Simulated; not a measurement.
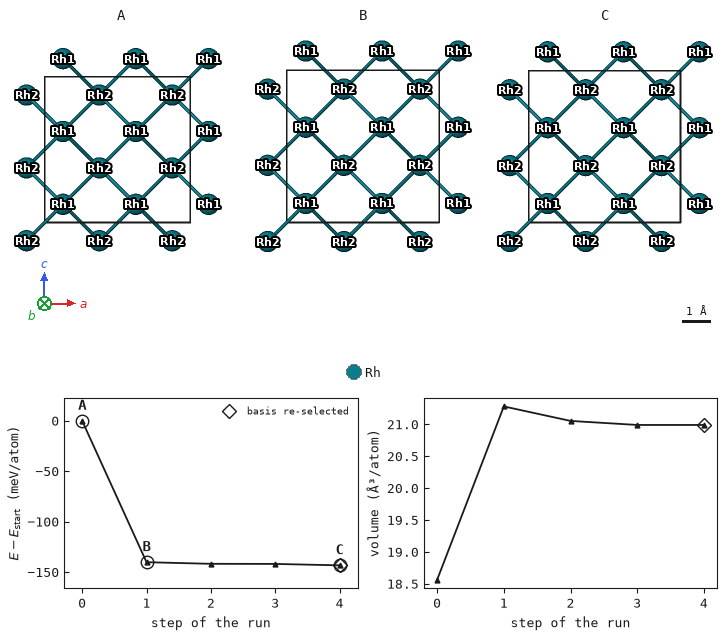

Frames of a relaxation of solid Rh (a generated structure, set up in Fd-3m), marked on the history of the run. A ball-and-stick model of the conventional cell (4 times the calculation's cell), seen along the b axis. Lengths and directions refer to the drawn axes.

Phase: diamond.

The calculation used an electronic-structure code, DFT, PBE, plane waves (420 eV) with PAW, scalar-relativistic. Set-up: plane-wave cutoff 420 eV; k-point mesh 10 × 10 × 10; occupations fermi dirac; smearing width 0.1 eV; no spin polarisation; cell and atoms relaxed; force threshold 0.01 eV/Å; at most 60 steps.

What happens along the run?

No atom moves by more than 0.005 Å relative to the cell. Cell: a = b = c 5.296 → 5.517 Å (+4.2 %). Volume +13.1 %. Some distances before and after: Rh1–Rh2 2.293 → 2.389 Å. The space group stays Fd-3m (No. 227). Over 3 accepted moves (4 points after the start) the energy falls by 143 meV per atom. All forces vanish by symmetry, so only the cell relaxes. The pressure goes from 21.31 to 0.05 GPa. The SCF was repeated once at an unchanged geometry on a basis and grid sized afresh for the cell, which shifted the energy by 1.4 meV per atom at most. Energy changes below include the shifts from bases selected anew. From step 0 to 1: volume +14.6 %, energy −140 meV per atom. From step 1 to 4: volume −1.4 %, energy −3.1 meV per atom.

Cost: the PBE relaxation behind this (2 atoms in its input) needed 12 s (wall time) on one thread of Intel Xeon Platinum 8259CL (Skylake/Cascade Lake). The command was `dft run input.yaml --threads 1 --pin off --max-ram 3584MiB --backend cpu --events-out ev --progress --plain --runs-dir out`. The host was shared with other jobs. The program was a development build.
